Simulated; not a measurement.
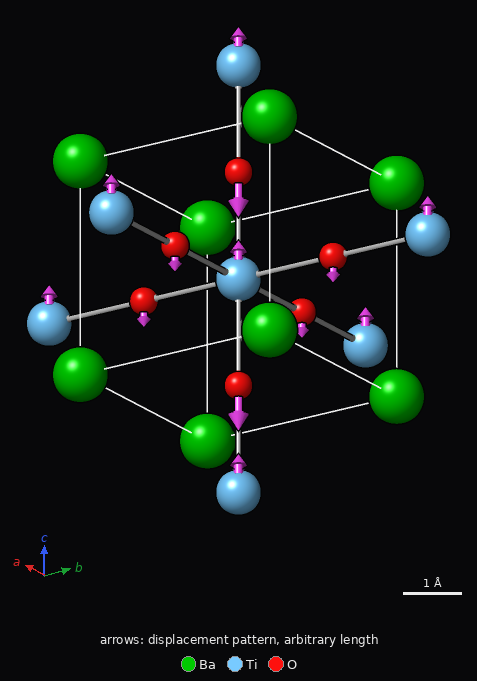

The lowest optical mode of a crystal of BaTiO$_{3}$ (a generated structure) at a fixed volume, space group Pm-3m (No. 221), at the zone centre. Displacements are drawn as pink arrows; their common scale and sign are arbitrary. A ball-and-stick model of the cell of the calculation, seen from a free direction. Only the shorter bonds are drawn.

Level of theory: DFT r2SCAN, scalar-relativistic, plane waves, PAW. Settings: plane-wave cutoff 500 eV; k-point mesh 8 × 8 × 8; occupations fixed; no spin polarisation.

Frequencies are those without the non-analytic (LO–TO) term.

### Is this crystal at a minimum with respect to the drawn distortion?

No. This is the T₁u mode (triply degenerate; one member of the set is drawn) at 6.79i THz, the lowest optical level, infrared-active by symmetry. The Ba atoms stay at rest; it stretches short O–Ti bonds (2.00 Å); the kinetic energy is shared as O 55 %, Ti 45 %. The frequency is imaginary, so the structure is unstable against this distortion. Freezing in the drawn pattern lowers the space group from Pm-3m to P4mm (No. 99). Its infrared intensity is 250 (D/Å)²/amu for the set.

The r2SCAN phonon run behind this took 3.1 min of wall time on 2 threads of AMD EPYC 9R45 (Zen 5), with a peak memory of 4.4 GiB. Launch command: `dft run input.yaml --threads 2 --pin off --max-ram 7168MiB --backend cpu --events-out ev --progress --plain --runs-dir out`. The host was shared, and the program was a development build.
